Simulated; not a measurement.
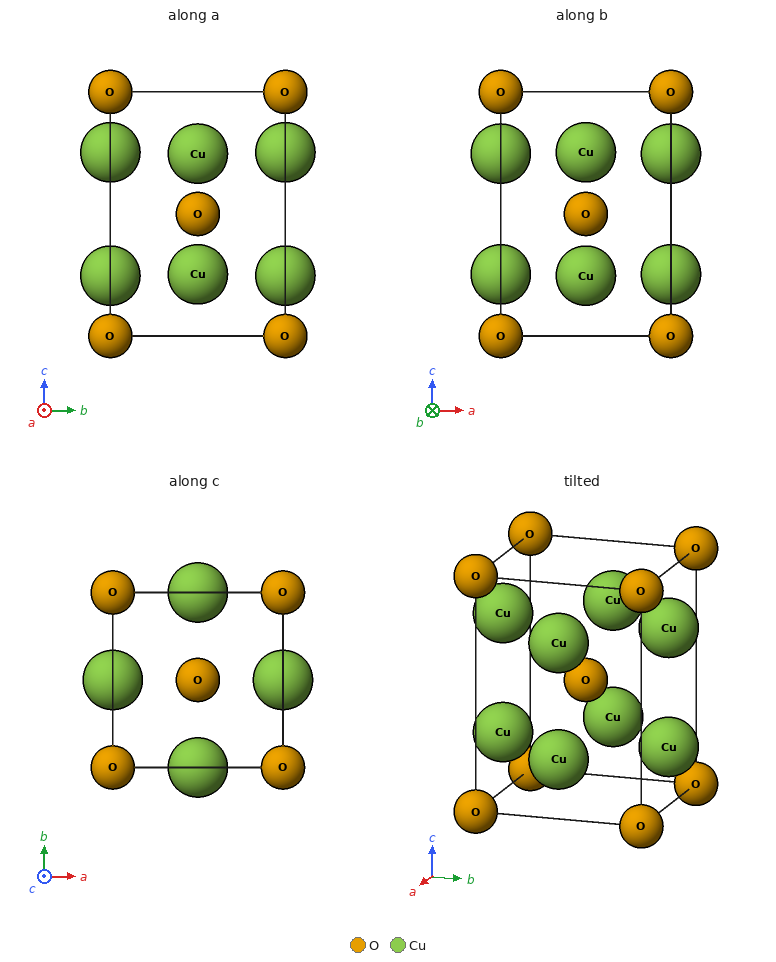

We look at a spheres-only model of the crystal along the a axis, along the b axis, along the c axis and slightly off an axis. The parallelepiped is the conventional unit cell.

Lattice parameters: a = 3.551 Å, b = 3.651 Å, c = 5.093 Å, α = 90.00°, β = 90.00°, γ = 90.00°. Put a along x and b in the xy plane.

Convert the drawing into a POSCAR file, with free fractional coordinates to two decimals.

```
O Cu
1.0
     3.551    0.000    0.000
     0.000    3.651    0.000
     0.000    0.000    5.093
O Cu
2 4
Direct
  0.00 0.00 0.00
  0.50 0.50 0.50
  0.50 0.00 0.25
  0.50 0.00 0.75
  0.00 0.50 0.75
  0.00 0.50 0.25
```

Its origin is a structure type filled with these elements by a generator (whether the compound takes this form wasn't checked). The cell was then strained or its atoms displaced on purpose. It went into a calculation with the program.

The r2SCAN single point behind this (3 atoms in its input) took 3.7 s of wall time on 4 threads (processor not recorded). The program was a development build.
